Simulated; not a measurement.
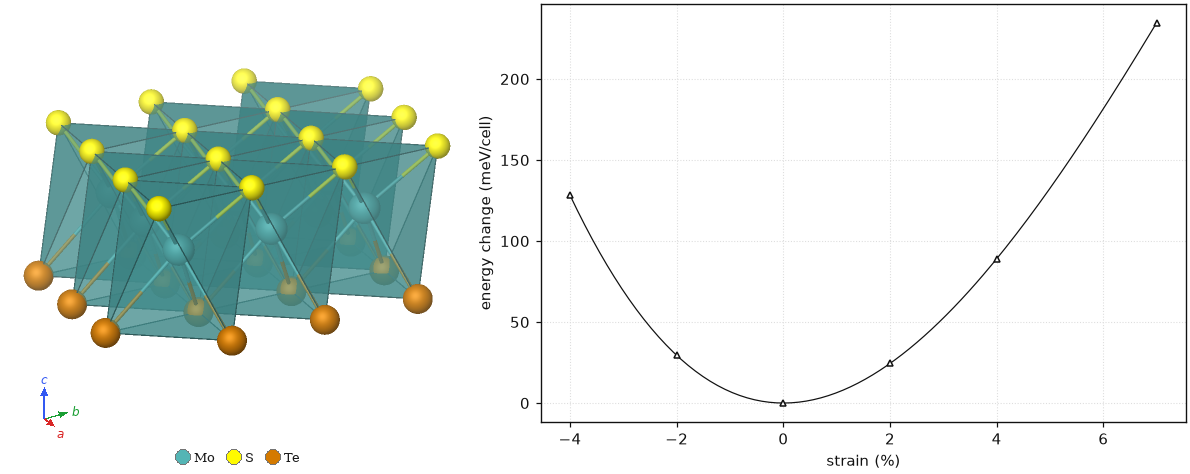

The plot gives the computed energy change against strain for TeMoS (a slab or sheet, periodic in two directions). The slab (repeated in the plane, vacuum cut away) is drawn beside the plot.

Structure:
```xyz
3
Lattice="3.2776 0.0000 0.0000 -1.6388 2.8385 0.0000 0.0000 0.0000 32.0000" Properties=species:S:1:pos:R:3 pbc="T T T"
Mo    0.0000    0.0000   16.1818
S     0.0000    1.8923   17.6614
Te    1.6388    0.9462   14.1571
```

Computed with an electronic-structure code: a free-standing sheet under strain in its plane, atoms relaxed at each strain, energy counts from the given unstrained cell, the sheet is isolated along c, plane waves with PAW datasets, Γ-centred k mesh. Level: PBE with D3(BJ), no spin polarisation.

wave cutoff 420 eV; k mesh 12×12×1; occupations Gaussian; smearing width 0.02 eV; boundary isolated; strain kind biaxial.

### Is the given structure stable along this path?

Yes: the energy rises on both sides of the starting structure, which is therefore a minimum along this path.

Caveats: a crossing between the sampled k points may be missed; xc potential rough in thin density.

The computed values:

```csv
strain (%),energy change (meV/cell)
-4,128
-2,29
0,0
2,24
4,89
7,235
```

Wall time of the runs with 3 atoms in the input: PBE+D3(BJ) cell relaxation, 12 s; PBE+D3(BJ) relaxation (5 runs), 13 to 18 s each. They ran on 2 threads (processor not recorded). Launch command: `dft run input.yaml --threads 2 --pin off --max-ram 6144MiB --backend cpu --events-out ev --progress --plain --runs-dir out`. Each time covers all that its run computed. The program was a development build.
